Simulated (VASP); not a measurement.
## Sb: geometry relaxation (part 2 of 4)

Continued. System: Sb (4 atoms in the cell). Method: Kohn-Sham DFT of a periodic cell, PBEsol, VASP PAW PBE potentials, recommended, no spin polarisation (VASP 6.6.1); cutoff 600 eV, 6×6×4 k-mesh, Gaussian smearing of 0.1 eV. The structure was made by swapping elements on the sites of another compound; it need not be a known phase. It belongs to a series of runs on one base structure; here: black phosphorus type (Cmce, No. 64).

Geometry of the input (Å; fractional positions):
```
1.9531  -6.1956  0.0000
1.9531  6.1956  0.0000
0.0000  0.0000  5.1689
Sb 0.0980  0.9020  0.9100
Sb 0.5980  0.4020  0.5900
Sb 0.9020  0.0980  0.0900
Sb 0.4020  0.5980  0.4100
```

**OSZICAR, continued**
```
       N       E                     dE             d eps       ncg     rms          rms(c)
DAV:   1    -0.180925273483E+02   -0.63935E-01   -0.75890E+00  1212   0.153E+01    0.119E+00
RMM:   2    -0.180752196206E+02    0.17308E-01   -0.25909E-01  1092   0.323E+00    0.700E-01
RMM:   3    -0.180556304003E+02    0.19589E-01   -0.63751E-02  1093   0.154E+00    0.117E-01
RMM:   4    -0.180564533695E+02   -0.82297E-03   -0.91569E-03  1113   0.632E-01    0.127E-01
RMM:   5    -0.180565844926E+02   -0.13112E-03   -0.15138E-03  1111   0.281E-01    0.953E-02
RMM:   6    -0.180566205360E+02   -0.36043E-04   -0.37681E-04  1109   0.143E-01    0.278E-02
RMM:   7    -0.180566109109E+02    0.96251E-05   -0.14019E-04  1109   0.845E-02    0.145E-02
RMM:   8    -0.180566143344E+02   -0.34235E-05   -0.37804E-05  1158   0.424E-02    0.112E-02
RMM:   9    -0.180566144522E+02   -0.11784E-06   -0.51196E-06  1124   0.160E-02    0.282E-03
RMM:  10    -0.180566143081E+02    0.14411E-06   -0.11291E-06   963   0.751E-03    0.932E-04
RMM:  11    -0.180566143741E+02   -0.66026E-07   -0.20364E-07   753   0.330E-03
  13 F= -.18056614E+02 E0= -.18053108E+02  d E =-.280226E-01
       N       E                     dE             d eps       ncg     rms          rms(c)
DAV:   1    -0.180668435574E+02   -0.10229E-01   -0.70549E-01  1152   0.457E+00    0.371E-01
RMM:   2    -0.180648363034E+02    0.20073E-02   -0.23930E-02  1092   0.983E-01    0.220E-01
RMM:   3    -0.180627516769E+02    0.20846E-02   -0.58759E-03  1094   0.464E-01    0.346E-02
RMM:   4    -0.180628156810E+02   -0.64004E-04   -0.84068E-04  1109   0.191E-01    0.332E-02
RMM:   5    -0.180628266723E+02   -0.10991E-04   -0.13519E-04  1118   0.812E-02    0.232E-02
RMM:   6    -0.180628281452E+02   -0.14729E-05   -0.29806E-05  1111   0.405E-02    0.606E-03
RMM:   7    -0.180628282032E+02   -0.57990E-07   -0.10482E-05  1121   0.233E-02    0.420E-03
RMM:   8    -0.180628285133E+02   -0.31014E-06   -0.25782E-06  1127   0.112E-02    0.279E-03
RMM:   9    -0.180628285449E+02   -0.31547E-07   -0.33536E-07   792   0.419E-03
  14 F= -.18062829E+02 E0= -.18060195E+02  d E =-.342367E-01
       N       E                     dE             d eps       ncg     rms          rms(c)
DAV:   1    -0.180628447254E+02   -0.16212E-04   -0.14439E-03  1398   0.208E-01    0.164E-02
RMM:   2    -0.180628408873E+02    0.38381E-05   -0.45564E-05  1094   0.428E-02    0.976E-03
RMM:   3    -0.180628366573E+02    0.42301E-05   -0.11466E-05  1092   0.208E-02    0.151E-03
RMM:   4    -0.180628367131E+02   -0.55808E-07   -0.14819E-06  1103   0.862E-03    0.155E-03
RMM:   5    -0.180628367119E+02    0.12353E-08   -0.25618E-07   761   0.381E-03
  15 F= -.18062837E+02 E0= -.18060242E+02  d E =-.342449E-01
       N       E                     dE             d eps       ncg     rms          rms(c)
DAV:   1    -0.180664251803E+02   -0.35885E-02   -0.96159E-02  1206   0.193E+00    0.130E-01
RMM:   2    -0.180666359420E+02   -0.21076E-03   -0.50619E-03  1094   0.452E-01    0.688E-02
RMM:   3    -0.180666276479E+02    0.82941E-05   -0.73928E-04  1109   0.175E-01    0.190E-02
RMM:   4    -0.180666309328E+02   -0.32849E-05   -0.99422E-05  1107   0.721E-02    0.979E-03
RMM:   5    -0.180666325047E+02   -0.15718E-05   -0.19837E-05  1145   0.322E-02    0.712E-03
RMM:   6    -0.180666328244E+02   -0.31976E-06   -0.39338E-06  1113   0.152E-02    0.275E-03
RMM:   7    -0.180666329192E+02   -0.94799E-07   -0.13741E-06  1084   0.837E-03    0.127E-03
RMM:   8    -0.180666328802E+02    0.39010E-07   -0.39390E-07   825   0.441E-03
  16 F= -.18066633E+02 E0= -.18064770E+02  d E =-.379617E-02
       N       E                     dE             d eps       ncg     rms          rms(c)
DAV:   1    -0.180669179120E+02   -0.28499E-03   -0.12237E-02  1296   0.689E-01    0.473E-02
RMM:   2    -0.180669445819E+02   -0.26670E-04   -0.65731E-04  1094   0.160E-01    0.248E-02
RMM:   3    -0.180669447922E+02   -0.21024E-06   -0.95111E-05  1106   0.627E-02    0.678E-03
RMM:   4    -0.180669460012E+02   -0.12090E-05   -0.13878E-05  1109   0.261E-02    0.354E-03
RMM:   5    -0.180669463244E+02   -0.32323E-06   -0.24352E-06  1138   0.116E-02    0.264E-03
RMM:   6    -0.180669463609E+02   -0.36422E-07   -0.52481E-07   902   0.556E-03
  17 F= -.18066946E+02 E0= -.18065284E+02  d E =-.410965E-02
       N       E                     dE             d eps       ncg     rms          rms(c)
DAV:   1    -0.180701828718E+02   -0.32365E-02   -0.73307E-02  1232   0.155E+00    0.129E-01
RMM:   2    -0.180696543207E+02    0.52855E-03   -0.24510E-03  1092   0.318E-01    0.809E-02
RMM:   3    -0.180692888151E+02    0.36551E-03   -0.92305E-04  1093   0.173E-01    0.106E-02
RMM:   4    -0.180692967085E+02   -0.78935E-05   -0.11335E-04  1111   0.691E-02    0.138E-02
RMM:   5    -0.180692977923E+02   -0.10838E-05   -0.16683E-05  1119   0.295E-02    0.128E-02
RMM:   6    -0.180692976127E+02    0.17960E-06   -0.60116E-06  1093   0.178E-02    0.727E-03
RMM:   7    -0.180692968193E+02    0.79346E-06   -0.21946E-06  1095   0.104E-02    0.815E-04
RMM:   8    -0.180692969325E+02   -0.11327E-06   -0.69940E-07   978   0.558E-03    0.153E-03
RMM:   9    -0.180692969462E+02   -0.13714E-07   -0.13163E-07   677   0.272E-03
  18 F= -.18069297E+02 E0= -.18067726E+02  d E =-.235059E-02
       N       E                     dE             d eps       ncg     rms          rms(c)
DAV:   1    -0.180707354364E+02   -0.14385E-02   -0.61301E-02  1244   0.142E+00    0.118E-01
RMM:   2    -0.180702874703E+02    0.44797E-03   -0.20093E-03  1092   0.287E-01    0.738E-02
RMM:   3    -0.180699800179E+02    0.30745E-03   -0.77309E-04  1093   0.158E-01    0.985E-03
RMM:   4    -0.180699862563E+02   -0.62384E-05   -0.90403E-05  1108   0.630E-02    0.126E-02
RMM:   5    -0.180699871337E+02   -0.87740E-06   -0.14246E-05  1118   0.271E-02    0.115E-02
RMM:   6    -0.180699870435E+02    0.90233E-07   -0.49633E-06  1093   0.163E-02    0.688E-03
RMM:   7    -0.180699863809E+02    0.66259E-06   -0.18556E-06  1095   0.958E-03    0.569E-04
RMM:   8    -0.180699864788E+02   -0.97920E-07   -0.58527E-07   933   0.511E-03
  19 F= -.18069986E+02 E0= -.18068462E+02  d E =-.304012E-02
```

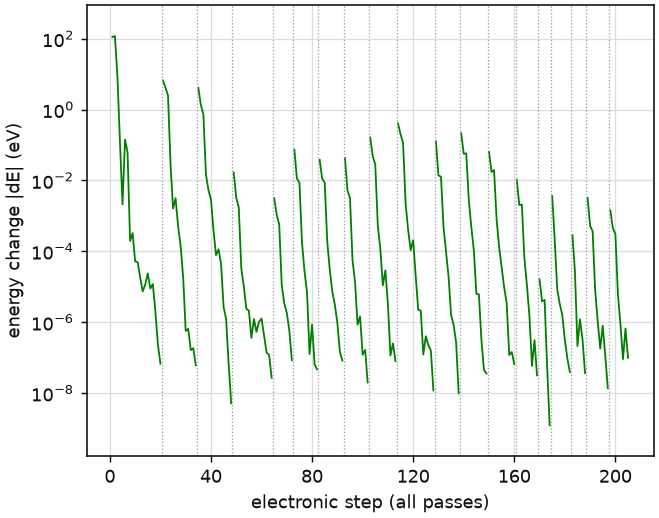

**Figure 1.** Convergence of the self-consistent field: energy change |dE| against the electronic step. Each stretch between dotted lines is the SCF of one geometry step of a relaxation. The 19 ionic steps take 5 to 20 electronic steps each. The density is held fixed in the first few steps, and dE rises again when its update begins.

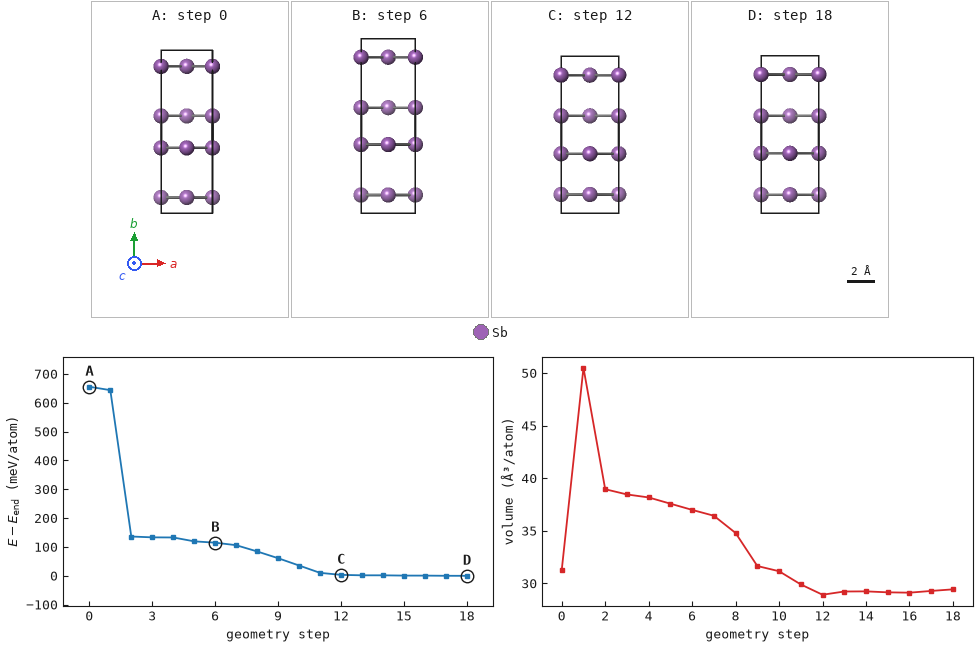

**Figure 2.** Frames of the relaxation (ball-and-stick view of the cell 2 times as large as that of the calculation, set on its symmetry axes, along the c axis) above the curves, on which the letters mark them (steps are counted from 0).

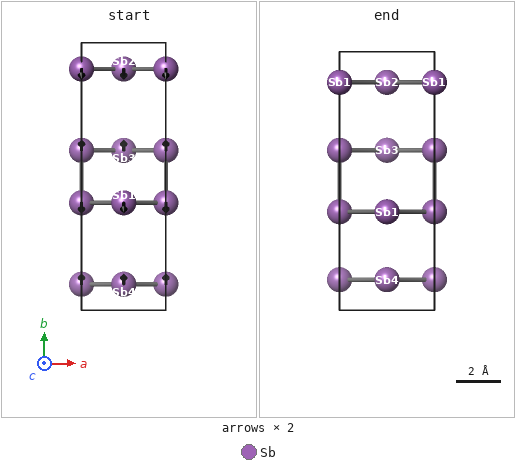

**Figure 3.** Before (left) and after (right) the relaxation, at one scale (ball-and-stick view of the cell 2 times as large as that of the calculation, set on its symmetry axes, along the c axis). The black arrows give the displacements (without the part carried along by the change of the cell), magnified 2 times. The largest moves relative to the cell, 0.36 Å, are those of Sb1, Sb2, Sb3 and Sb4. Cell: a 3.906 → 4.394 Å (+12.5 %), b 12.391 → 11.981 Å (−3.3 %), c 5.169 → 4.474 Å (−13.4 %). Volume −5.9 %. Among the contacts that change: Sb1–Sb2 2.559 → 2.939 Å, Sb1–Sb3 2.601 → 2.861 Å. Among the angles that change: Sb2–Sb1–Sb3 103.4° → 93.8°, Sb2–Sb1–Sb2 99.5° → 96.8°. The space group stays Cmce (No. 64). Over 18 geometry steps the energy falls by 656 meV per atom. Largest force component: 3.3 eV/Å at the start, 0.012 eV/Å at the end. (Atoms are counted from 1 in the order of the input.)

**Parts of OUTCAR**
```
PREC = Accurate
   ENCUT = 600
   EDIFF = 1E-7
   ISMEAR = 0
   LREAL = F
   LASPH = T
   NELM = 100
   ISIF = 3
   GGA = PS
   IBRION = 2
   NSW = 90
   EDIFFG = -0.04

 ion  position               nearest neighbor table
   1  0.098  0.902  0.910-   2 2.56   2 2.56   3 2.60
   2  0.598  0.402  0.590-   1 2.56   1 2.56   4 2.60
   3  0.902  0.098  0.090-   4 2.56   4 2.56   1 2.60
   4  0.402  0.598  0.410-   3 2.56   3 2.56   2 2.60

  LATTYP: Found a base centered orthorhombic cell.
 ALAT       =     3.9061516136
 B/A-ratio  =     3.1722054381
 C/A-ratio  =     1.3232628399

  Lattice vectors:

 A1 = (   1.9530758068,  -6.1955576953,   0.0000000000)
 A2 = (   1.9530758068,   6.1955576953,   0.0000000000)
 A3 = (   0.0000000000,   0.0000000000,   5.1688652772)

Analysis of symmetry for initial positions (statically):
=====================================================================
 Subroutine PRICEL returns:
 Original cell was already a primitive cell.

 Routine SETGRP: Setting up the symmetry group for a
 base centered orthorhombic supercell.

 Subroutine GETGRP returns: Found  8 space group operations
 (whereof  4 operations were pure point group operations)
 out of a pool of  8 trial point group operations.

The static configuration has the point symmetry C_2h.
 The point group associated with its full space group is D_2h.

Analysis of symmetry for dynamics (positions and initial velocities):
=====================================================================
 Subroutine PRICEL returns:
 Original cell was already a primitive cell.

 Routine SETGRP: Setting up the symmetry group for a
 base centered orthorhombic supercell.

 Subroutine GETGRP returns: Found  8 space group operations
 (whereof  4 operations were pure point group operations)
 out of a pool of  8 trial point group operations.

The dynamic configuration has the point symmetry C_2h.
 The point group associated with its full space group is D_2h.

 Subroutine INISYM returns: Found  8 space group operations
 (whereof  4 operations are pure point group operations),
 and found     1 'primitive' translations

----------------------------------------------------------------------------------------

                                     Primitive cell

  volume of cell :     125.0906

  direct lattice vectors                    reciprocal lattice vectors
     1.953075807 -6.195557695  0.000000000     0.256006448 -0.080702985  0.000000000
     1.953075807  6.195557695  0.000000000     0.256006448  0.080702985  0.000000000
     0.000000000  0.000000000  5.168865277     0.000000000  0.000000000  0.193466060

  length of vectors
     6.496109625  6.496109625  5.168865277     0.268425545  0.268425545  0.193466060

  position of ions in fractional coordinates (direct lattice)
     0.098000000  0.902000000  0.910000000
     0.598000000  0.402000000  0.590000000
     0.902000000  0.098000000  0.090000000
     0.402000000  0.598000000  0.410000000

  ion indices of the primitive-cell ions
   primitive index   ion index
                 1           1
                 2           2
                 3           3
                 4           4

----------------------------------------------------------------------------------------

 KPOINTS: Automatic mesh

Automatic generation of k-mesh.
 Grid dimensions read from file:
 generate k-points for:    6    6    4

 Generating k-lattice:

  Cartesian coordinates                     Fractional coordinates (reciprocal lattice)
     0.042667741 -0.013450498  0.000000000     0.166666667  0.000000000  0.000000000
     0.042667741  0.013450498  0.000000000     0.000000000  0.166666667  0.000000000
     0.000000000  0.000000000  0.048366515     0.000000000  0.000000000  0.250000000

  Length of vectors
     0.044737591  0.044737591  0.048366515

  Shift w.r.t. Gamma in fractional coordinates (k-lattice)
     0.000000000  0.000000000  0.000000000

 Subroutine IBZKPT returns following result:
 ===========================================

 Found     39 irreducible k-points:

 Following reciprocal coordinates:
            Coordinates               Weight
  0.000000  0.000000  0.000000      1.000000
  0.166667  0.000000  0.000000      4.000000
  0.333333  0.000000  0.000000      4.000000
  0.500000  0.000000  0.000000      2.000000
  0.166667  0.166667  0.000000      2.000000
  0.333333  0.166667  0.000000      4.000000
  0.500000  0.166667  0.000000      4.000000
 -0.333333  0.166667  0.000000      4.000000
 -0.166667  0.166667  0.000000      2.000000
  0.333333  0.333333  0.000000      2.000000
  0.500000  0.333333  0.000000      4.000000
 -0.333333  0.333333  0.000000      2.000000
  0.500000  0.500000  0.000000      1.000000
  0.000000  0.000000  0.250000      2.000000
  0.166667  0.000000  0.250000      8.000000
  0.333333  0.000000  0.250000      8.000000
  0.500000  0.000000  0.250000      4.000000
  0.166667  0.166667  0.250000      4.000000
  0.333333  0.166667  0.250000      8.000000
  0.500000  0.166667  0.250000      8.000000
 -0.333333  0.166667  0.250000      8.000000
 -0.166667  0.166667  0.250000      4.000000
  0.333333  0.333333  0.250000      4.000000
  0.500000  0.333333  0.250000      8.000000
 [... further k-points ...]
   k-points           NKPTS =     39   k-points in BZ     NKDIM =     39   number of bands    NBANDS=     14
   number of dos      NEDOS =    301   number of ions     NIONS =      4
   total plane-waves  NPLWV = 122472
   dimension x,y,z NGX =    54 NGY =   54 NGZ =   42
   dimension x,y,z NGXF=   108 NGYF=  108 NGZF=   84
   ions per type =               4
   NGX,Y,Z   is equivalent  to a cutoff of  13.82, 13.82, 13.51 a.u.
   NGXF,Y,Z  is equivalent  to a cutoff of  27.64, 27.64, 27.02 a.u.
 SYSTEM =  unknown system
   PREC   = accura    normal or accurate (medium, high low for compatibility)
   ISTART =      0    job   : 0-new  1-cont  2-samecut
   ICHARG =      2    charge: 1-file 2-atom 10-const
   ISPIN  =      1    spin polarized calculation?
   LNONCOLLINEAR =      F non collinear calculations
   LSORBIT =      F    spin-orbit coupling
   LASPH  =      T    aspherical Exc in radial PAW
   ENCUT  =  600.0 eV  44.10 Ry    6.64 a.u.  12.97 12.97 10.32*2*pi/ulx,y,z
   NELM   =    100;   NELMIN=  2; NELMDL= -5     # of ELM steps
   EDIFF  = 0.1E-06   stopping-criterion for ELM
   LREAL  =      F    real-space projection
   EDIFFG = -.4E-01   stopping-criterion for IOM
   NSW    =     90    number of steps for IOM
   IBRION =      2    ionic relax: 0-MD 1-quasi-New 2-CG
   NFREE  =      1    steps in history (QN), initial steepest desc. (CG)
   ISIF   =      3    stress and relaxation
   ISYM   =      2    0-nonsym 1-usesym 2-fastsym
   POTIM  = 0.5000    time-step for ionic-motion
   TEBEG  =    0.0;   TEEND  =   0.0 temperature during run
   PSTRESS=    0.0 pullay stress
   NELECT =      20.0000    total number of electrons
   NUPDOWN=      -1.0000    fix difference up-down
   EMIN   =  10.00;   EMAX   =-10.00  energy-range for DOS
   EFERMI =   0.00;   METHOD = LEGACY
   ISMEAR =     0;   SIGMA  =   0.10  broadening in eV -4-tet -1-fermi 0-gaus
   EFERMI_NEDOS =   21; number of points for ismear=-14 and -15
   IALGO  =     68    algorithm
   IMIX   =      4    mixing-type and parameters
     AMIX     =   0.40;   BMIX     =  1.00
     AMIX_MAG =   1.60;   BMIX_MAG =  1.00
  volume/ion in A,a.u.               =      31.27       211.04
  Fermi-wavevector in a.u.,A,eV,Ry     =   0.888539  1.679096 10.741826  0.789502
  Thomas-Fermi vector in A             =   2.009982
   LORBIT       =      0    0 simple, 1 ext, 2 COOP (PROOUT), +10 PAW based schemes
   GGA     = PS    functional components
   LHFCALC =     F    Hartree Fock is set to
   AEXX    =    0.0000 exact exchange contribution
   IVDW    =     0    specifies the selected vdW correction
```

The PBEsol cell relaxation behind this (4 atoms in its input) needed 18 min on one MPI rank of AMD EPYC 9R45 (Zen 5). Command: `mpirun -np 1 vasp_std > vasp.out`. The host was shared, so the time is rough.
